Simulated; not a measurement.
## Run report: GaN, band-structure calculation

The run: band-structure calculation of GaN (2 atoms in the cell). Method and program: DFT, r2SCAN, plane waves, PAW, no spin polarisation.

The structure was built on a prototype by a generator. The geometry comes from this level: r2SCAN (a point of a series of strains). It belongs to a series of runs on one base structure; here: epitaxial_xy strain -4.0%. Figures and captions count atoms from 1; the log counts them from 0 in places.

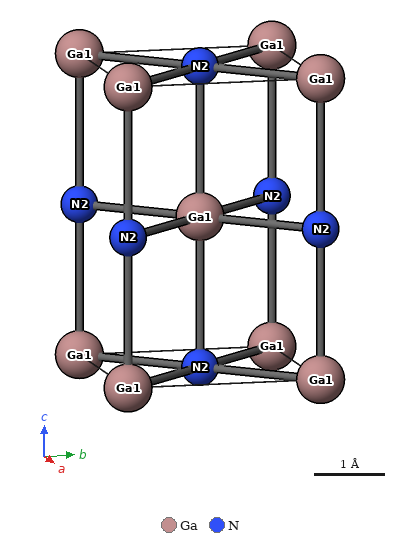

Figure 1. The structure (ball-and-stick view of the cell 2 times as large as that of the calculation, set on its symmetry axes, seen slightly off an axis; atoms are numbered from 1 in the order of the input). Near neighbours in the crystal (not all of them lie inside the picture): Ga has 6 N at 2.02 to 2.20 Å; N has 6 Ga at 2.02 to 2.20 Å.

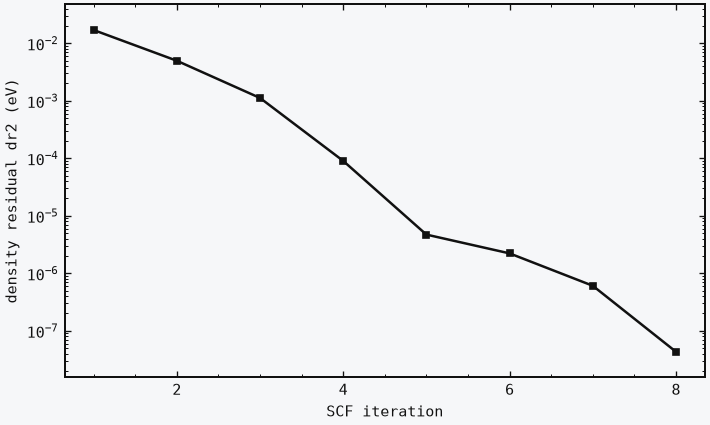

Figure 2. Convergence of the self-consistent field: density residual dr2 against the SCF iteration. The residual falls at every step.

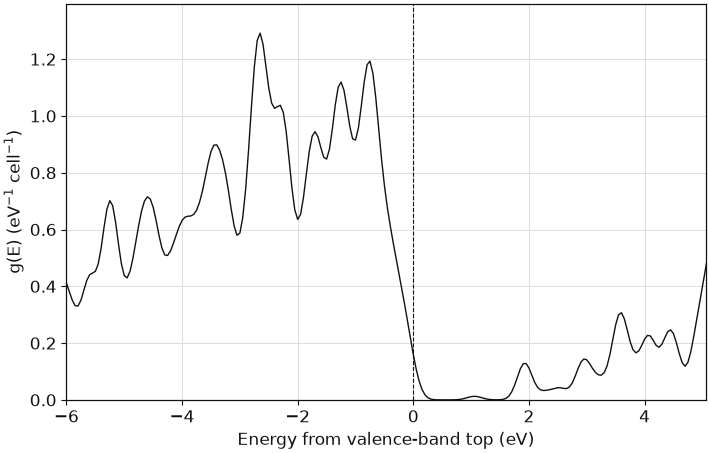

Figure 3. Density of states (the curve is built from the levels of the k mesh with Gaussians 0.3 eV wide, which also blur the band edges), with energies from the valence-band top. There is a gap of 1.06 eV on the k-point mesh. Small ripples come from the finite k-point mesh.

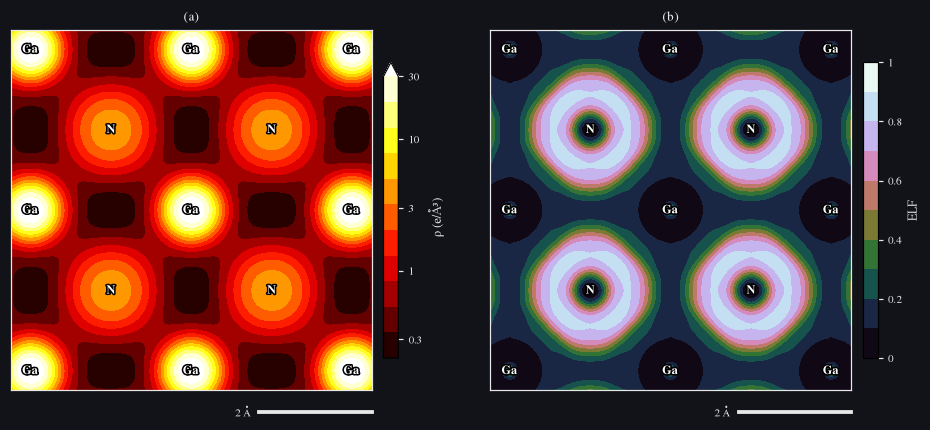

Figure 4. (a) valence charge density (pseudo); (b) ELF on the (001) plane of the conventional cell. The plane passes through Ga and N nuclei. Ga–N (2.02 Å): ρ at the midpoint is about 0.62 e/Å³; the ELF is about 0.40 at the midpoint. Away from the nuclei the density in this plane falls to 0.22 e/Å³ at its lowest. The fields are those of the smooth PAW valence density.

The input that produced these results follows, with the program's output.

## Input
```yaml
crystal:
  lattice:
    - [0.0, 2.0241746275, 2.2029881915]
    - [2.0241746275, 0.0, 2.2029881915]
    - [2.0241746275, 2.0241746275, 0.0]
  atoms:
    - { symbol: Ga, position: [0.0, 0.0, 0.0] }
    - { symbol: "N", position: [0.5, 0.5, 0.5] }
kpoints:
  mp_grid: { grid: [10, 10, 10] }
  band_path:
    path:
      - [0.0, 0.0, 0.0]
      - [0.5, 0.0, 0.5]
      - [0.625, 0.25, 0.625]
      - [0.375, 0.375, 0.75]
      - [0.5, 0.5, 0.5]
      - [0.5, 0.25, 0.75]
      - [0.200521, 0.200521, 0.401042]
      - [0.0, 0.5, 0.5]
    npoints: 1
hamiltonian:
  xc: r2scan
scf:
  occupations: { method: fixed }
  n_extra_bands: 4
output:
  forces: true
  stress: true
  eigenvalues: true
  write_density: true
  write_potential: true
  elf: true
  volumetric_format: npy
```

Launched with:
```bash
dft run input.yaml --threads 2 --pin off --max-ram 2211MiB --backend cpu --events-out ev --progress --plain --runs-dir out
```

## What the program printed
```
scf.n_extra_bands = 4 over 9 filled bands (N_el = 18.0): the run solves 13 bands
Engine: dft, x86_64-unknown-linux-gnu
Pseudopotentials: kind: paw
Pseudopotential: Ga, paw, valence charge 13, recommended cutoff 500 eV (meta_gga), Ga.paw
Pseudopotential: N, paw, valence charge 5, recommended cutoff 500 eV (meta_gga), N.paw
Functional definition: r2SCAN
  parameter k0 = 0.174
  parameter k1 = 0.065
  parameter a1 = 4.9479
  exchange = r2scan_x(k0 = k0, k1 = k1, a1 = a1)
  correlation = r2scan_c
Crystal: 2 atoms, lattice volume = 18.053 Å³
Basis set: ecut = 500 eV, 461 PW (Γ), exchange–correlation on 96×96×96 points (64 copies of the dense FFT grid, shifted against one another)
Bands: 13, of which v1, the nominal top of the filled ones, is band 9 counted from 1 (8 counted from 0)
Symmetry: 16 space group operations
Space group: I4/mmm (ITA 139), of the structure as read, at distance tolerance 2.6e-5 Å
k-points: 102 of 1000
Non-local potential: Ga, projectors of the file, l = 0: 2, l = 1: 2, l = 2: 3, l = 3: 1
Non-local potential: N, projectors of the file, l = 0: 2, l = 1: 2, l = 2: 1
PAW form: soft (Blöchl's): semilocal exchange-correlation on the pseudo side does not see the compensation charge
PAW frozen core: Ga, regenerated for the run's functional (the file was generated under x = pbe(κ = 0.804, μ = 0.2195149727645171), c = pbe(β = 0.06672455060314922))
PAW frozen core: N, regenerated for the run's functional (the file was generated under x = pbe(κ = 0.804, μ = 0.2195149727645171), c = pbe(β = 0.06672455060314922))
PAW one-centre angular grid: Ga, 590 points (default); XC on 160 Gauss nodes
PAW one-centre angular grid: N, 302 points (default); XC on 160 Gauss nodes
Initial density: superposition of atomic densities (neutral atoms: chi_scale 0, normalization atom), corrected by the library's trained network
Initial wavefunctions: pseudopotential atomic-orbital guess
Functional: x = r2scan, c = r2scan; τ floored in thin density (d = 2e-4 eV/Å³)
SCF iter   1: F=—  HF=-4175.291197 eV  |F-HF|=—  |Δ(HF+E_count)|=         —  Δρ=1.65e-2  dr2=1.70e-2  dr2_τ=1.09e-1  ethr=1.77e-3  ⟨swp⟩=4.2  Hψ=6131  notcnv=0  defer=127
preconditioner: auto → none  [insulator: Δε(μ)=0.996 eV  Ē_g=21.039 eV  n_scr=8 (ndim 8)  ℏωp=37.1 eV  f_vac=0.000  ε∞_Penn≈4.1]
SCF iter   2: F=—  HF=-4175.352927 eV  |F-HF|=—  |Δ(HF+E_count)|=   6.17e-2  Δρ=7.01e-3  dr2=4.97e-3  dr2_τ=1.11e-4  ethr=9.44e-5  ⟨swp⟩=2.4  Hψ=3318  notcnv=0  defer=196
SCF iter   3: F=—  HF=-4175.353136 eV  |F-HF|=—  |Δ(HF+E_count)|=   2.09e-4  Δρ=4.20e-3  dr2=1.12e-3  dr2_τ=1.31e-4  ethr=2.76e-5  ⟨swp⟩=2.7  Hψ=2364  notcnv=0  defer=204
SCF iter   4: F=—  HF=-4175.353098 eV  |F-HF|=—  |Δ(HF+E_count)|=   3.82e-5  Δρ=8.79e-4  dr2=9.01e-5  dr2_τ=3.09e-5  ethr=6.24e-6  ⟨swp⟩=2.5  Hψ=2132  notcnv=0  defer=204
SCF iter   5: F=—  HF=-4175.353090 eV  |F-HF|=—  |Δ(HF+E_count)|=   7.96e-6  Δρ=1.66e-4  dr2=4.71e-6  dr2_τ=3.10e-7  ethr=5.01e-7  ⟨swp⟩=2.1  Hψ=1990  notcnv=0  defer=21
SCF iter   6: F=—  HF=-4175.353089 eV  |F-HF|=—  |Δ(HF+E_count)|=   7.08e-7  Δρ=1.12e-4  dr2=2.22e-6  dr2_τ=1.54e-7  ethr=2.62e-8  ⟨swp⟩=2.0  Hψ=2184  notcnv=0  defer=2
SCF iter   7: F=—  HF=-4175.353089 eV  |F-HF|=—  |Δ(HF+E_count)|=   3.66e-7  Δρ=5.85e-5  dr2=6.07e-7  dr2_τ=6.96e-9  ethr=1.23e-8  ⟨swp⟩=1.0  Hψ=1329  notcnv=0  defer=3
SCF iter   8: F=-4175.353089 eV  HF=-4175.353089 eV  |F-HF|=2.80e-8  |Δ(HF+E_count)|=   1.26e-7  Δρ=1.54e-5  dr2=4.32e-8  dr2_τ=5.15e-10  ethr=5.56e-10  ⟨swp⟩=7.9  Hψ=8855  notcnv=0
SCF 1 converged in 8 iterations: F = -4175.353089 eV  dr2 = 4.32e-8
  greatest PAW one-centre occupation: 0.997 electrons in one spin orbital (limit 2), on the Ga atom at site 0 (counted from 0), in its partial waves of l = 2
NSCF: frozen V_eff on 8 k-points
SCF converged after 8 iterations
Free energy (F): -4175.353089 eV
Harris-Foulkes:  -4175.353089 eV  (|F-HF|=2.80e-8)
Internal energy: -4175.353089 eV  (E = F + TS)
E sigma→0 (E₀):  -4175.353089 eV
Fermi energy:    13.914776 eV
--- Per-component energies (eV) ---
  E_band       = 49.767643
  E_kinetic    = 250.773452
  E_local      = -1639.121554  (includes V_loc(G=0)·N_el)
  E_nonlocal   = 479.952701
  E_hartree    = 777.134526
  E_xc         = -122.389076
  E_vxc        = -144.233588  (∫ρ·V_xc dr)
  E_paw        = -2141.429875  (= ΣΔE_a)
  E_vpaw       = -459.476599  (= ΣTr[D̂ρ^β])
  E_aug_tail   = -0.000028  (compensation charges beyond the density's cutoff)
  E_vtau       = 7.606190  (kinetic-family band-sum trace: ∫τ·v_τ [+ j·A + Jᵃ·Aᵃ] dr)
  E_ewald      = -1779.590601
  E_core_change = -0.682634  (= ΣΔE_core)
  E_smearing   = -0.000000  (= −TS)
  E_closure    = 0.000000  (closes the sum)
  Σ components = -4175.353089   (vs F -4175.353089, Δ=0.00e0)
--- Forces (eV/Å), atoms counted from 1 ---
  atom   1  Ga    -0.00000000     0.00000000     0.00000000
  atom   2  N      0.00000000    -0.00000000     0.00000000
  max |Σ_I F_I| component: 6.31e-30 eV/Å
--- Stress (GPa, compression-positive) ---
       19.761766       0.000000       0.000000
        0.000000      19.761766       0.000000
        0.000000       0.000000       0.047091
  P = ⅓ Tr σ = 13.1902 GPa (131.902 kbar)
--- Band table (eV; the first three rows and the last of 102) ---
  k-point 0: bands = ["-4.8415", "-0.7822", "-0.7292", "-0.7292", "-0.7072", "-0.5974", "12.9094", "12.9094", "13.5841", "17.1081", "28.9639", "29.0269", "29.6833"]
  k-point 1: bands = ["-4.6369", "-0.7762", "-0.7448", "-0.7183", "-0.7045", "-0.6246", "11.9143", "12.9818", "13.4291", "18.0115", "26.7348", "28.1185", "29.5718"]
  k-point 2: bands = ["-4.0443", "-0.8109", "-0.7836", "-0.7429", "-0.6500", "-0.6415", "9.8379", "13.1823", "13.3478", "19.3011", "24.5847", "26.5765", "28.2109"]
  k-point 101: bands = ["-3.1552", "-0.9374", "-0.5151", "-0.4687", "-0.4687", "1.6811", "6.0193", "10.7949", "10.7949", "15.9310", "22.9904", "26.5203", "30.6965"]
```

## File bands.tsv
```
# k_distance	band_0	band_1	band_2	band_3	band_4	band_5	band_6	band_7	band_8	band_9	band_10	band_11	band_12
# fermi_ev = 13.914776
# lock_threshold_ev = 1e-6
# [0, 0, 0] at k_distance = 0.000000
# [0.5, 0, 0.5] at k_distance = 1.552036
# [0.625, 0.25, 0.625] at k_distance = 2.078965
# [0.375, 0.375, 0.75] at k_distance = 3.016973
# [0.5, 0.5, 0.5] at k_distance = 3.916702
# [0.5, 0.25, 0.75] at k_distance = 4.970560
# [0.200521, 0.200521, 0.401042] at k_distance = 5.912767
# [0, 0.5, 0.5] at k_distance = 7.031510
# levels_relative_to = fermi_ev
# free_energy_ev = -4175.353089
# largest_residual_norms_ev = 3.510e-4 4.539e-4 3.800e-4 7.498e-4 1.132e-3 5.808e-4 4.856e-4 9.388e-4 5.121e-4 8.255e-4 5.470e-4 1.141e-3 5.388e-4
0.000000	-18.756266	-14.696981	-14.644018	-14.644018	-14.621970	-14.512207	-1.005377	-1.005377	-0.330642	3.193298	15.049108	15.112078	15.768561
1.552036	-16.911859	-14.860606	-14.477077	-14.409668	-14.274960	-11.349661	-7.707139	-4.253807	-3.021996	1.056954	8.083104	13.702807	14.444159
2.078965	-16.627914	-14.790639	-14.622689	-14.505084	-14.368803	-11.982914	-6.719364	-6.060111	-2.609511	3.600475	9.415844	12.767437	13.613469
3.016973	-16.597541	-14.771910	-14.624513	-14.553020	-14.413883	-12.565840	-6.738190	-6.257480	-2.049169	4.734152	10.325384	11.633334	14.420758
3.916702	-15.482753	-14.937358	-14.890385	-14.865145	-14.449559	-14.387819	-8.780853	-0.640847	-0.106793	5.163474	9.444986	10.864908	10.889636
4.970560	-16.510620	-14.720407	-14.686099	-14.629700	-14.396428	-12.224995	-5.782611	-5.669089	-5.079171	6.383849	10.728228	11.752616	11.892367
5.912767	-16.676037	-14.861001	-14.792446	-14.737871	-14.539412	-14.356044	-6.257612	-2.698484	0.000009	7.547021	9.761960	9.816236	12.149957
7.031510	-16.911859	-14.860606	-14.477077	-14.409668	-14.274960	-11.349661	-7.707139	-4.253807	-3.021996	1.056954	8.083104	13.702807	14.444159
```

## File rho_z.tsv
```
# z_ang	rho[e/angstrom^3]
# format = dft-planar-average/11
# lattice	0.000000000	2.024174627	2.202988191
# lattice	2.024174627	0.000000000	2.202988191
# lattice	2.024174627	2.024174627	0.000000000
# sites	2
# site	31	0.000000000	0.000000000	0.000000000
# site	7	2.024174627	2.024174627	2.202988191
0.000000	2.377061e0
0.119276	2.172177e0
0.238551	1.683419e0
0.357827	1.166629e0
0.477103	7.994344e-1
0.596378	6.119939e-1
0.715654	5.544355e-1
0.834929	5.712362e-1
0.954205	6.244115e-1
1.073481	6.873705e-1
1.192756	7.403676e-1
1.312032	7.731341e-1
1.431308	7.838830e-1
1.550583	7.731341e-1
1.669859	7.403676e-1
1.789135	6.873705e-1
1.908410	6.244115e-1
2.027686	5.712362e-1
2.146961	5.544355e-1
2.266237	6.119939e-1
2.385513	7.994344e-1
2.504788	1.166629e0
2.624064	1.683419e0
2.743340	2.172177e0
```

## File v_z.tsv
```
# z_ang	v_es[eV]	v_tot[eV]
# format = dft-planar-average/11
# xc	r2scan
# density_cutoff_ev	2000
# datasets	Ga=:simpson_from_first_knot:soft:shift=0	N=:simpson_from_first_knot:soft:shift=0
# lattice	0.000000000	2.024174627	2.202988191
# lattice	2.024174627	0.000000000	2.202988191
# lattice	2.024174627	2.024174627	0.000000000
# sites	2
# site	31	0.000000000	0.000000000	0.000000000
# site	7	2.024174627	2.024174627	2.202988191
0.000000	5.816398e0	-5.992482e0
0.119276	5.898202e0	-5.964009e0
0.238551	6.141013e0	-5.898486e0
0.357827	6.539171e0	-5.705584e0
0.477103	7.070617e0	-5.290952e0
0.596378	7.528577e0	-4.985018e0
0.715654	7.703802e0	-5.095665e0
0.834929	7.598767e0	-5.513783e0
0.954205	7.286523e0	-6.078927e0
1.073481	6.812987e0	-6.704880e0
1.192756	6.245828e0	-7.324764e0
1.312032	5.764787e0	-7.846863e0
1.431308	5.578799e0	-8.064422e0
1.550583	5.764787e0	-7.846863e0
1.669859	6.245828e0	-7.324764e0
1.789135	6.812987e0	-6.704880e0
1.908410	7.286523e0	-6.078927e0
2.027686	7.598767e0	-5.513783e0
2.146961	7.703802e0	-5.095665e0
2.266237	7.528577e0	-4.985018e0
2.385513	7.070617e0	-5.290952e0
2.504788	6.539171e0	-5.705584e0
2.624064	6.141013e0	-5.898486e0
2.743340	5.898202e0	-5.964009e0
```

## Summary

| quantity | value |
| --- | --- |
| outcome | converged |
| space group (tolerance 0.01 Å) | I4/mmm (139) |
| electrons treated | 18 |
| free energy | −4175.3531 eV |
| Fermi energy | 13.915 eV |
| gap on the k-point mesh | 1.06 eV |
| pressure | 13.19 GPa |
| largest force (length of the vector) | under 0.001 eV/Å |
| hardware | 2 threads of an x86-64 CPU, shared host |
| wall time | 5.8 s (CPU time 10 s) |
| peak memory | 0.4 GiB |
